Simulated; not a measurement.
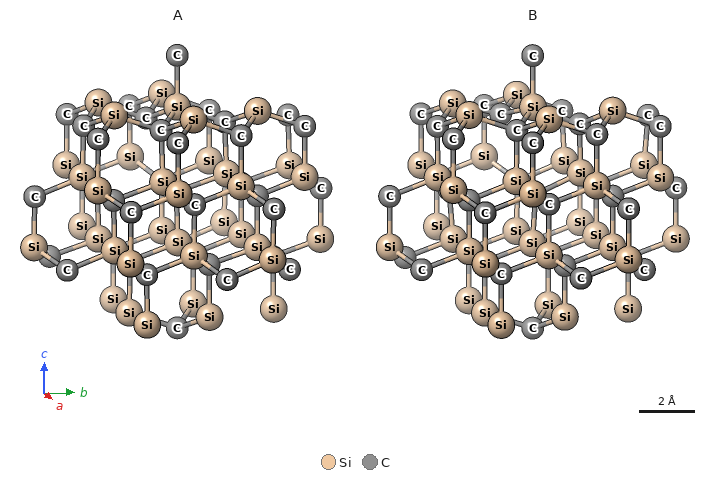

Two geometries of a defect cell of composition Si₄₆C₄₈ (cell charge −1), drawn at one scale. One is the start of a relaxation, the other its converged end. Style: ball-and-stick. Shown: the atoms within 5.8 Å of the atom that moves most (axes of the cell of the calculation (origin shifted)), slightly off an axis.

Level of theory: DFT, PBEsol, PAW, plane waves. Set-up: plane-wave cutoff 420 eV; k-point mesh 1 × 1 × 1; mesh shifted by (0.25, 0.25, 0.25); collinear spin; atoms relaxed in a fixed cell; force threshold 0.03 eV/Å; at most 80 steps.

Which of the two is the end point?

Structure B is the relaxed one. The atom that moves furthest is a C atom (0.21 Å roughly along [2 2 −1]). By element the largest moves are C 0.21 Å, Si 0.07 Å. The cell doesn't change. Near-neighbour distances that change, for instance: C–Si 1.973 → 1.855 Å, C–Si 1.825 → 1.906 Å, C–Si 1.918 → 1.837 Å, C–Si 1.904 → 1.825 Å. Among the angles between lasting bonds that change: C–Si–C 112.1° → 102.7°, C–Si–C 112.6° → 103.5°, Si–C–Si 106.6° → 115.2°. The energy falls by 2.647 eV per cell of the calculation in 6 geometry steps. The largest force component goes from 2.1 to 0.004 eV/Å.

Limits of the set-up: the cell is charged, on a uniform background, and energies carry no finite-size correction.

The PBEsol relaxation behind this (94 atoms in its input) took 6.3 s (wall time) on one NVIDIA GB200 GPU, with 8 threads of Arm Neoverse V2. Launch command: `dft run in.yaml --threads 8 --pin off --max-ram 118750MiB --runs-dir r --events-out ev --progress --plain --backend cuda --devices 0, --max-vram 170GiB`. The host was shared, and the program was a development build.
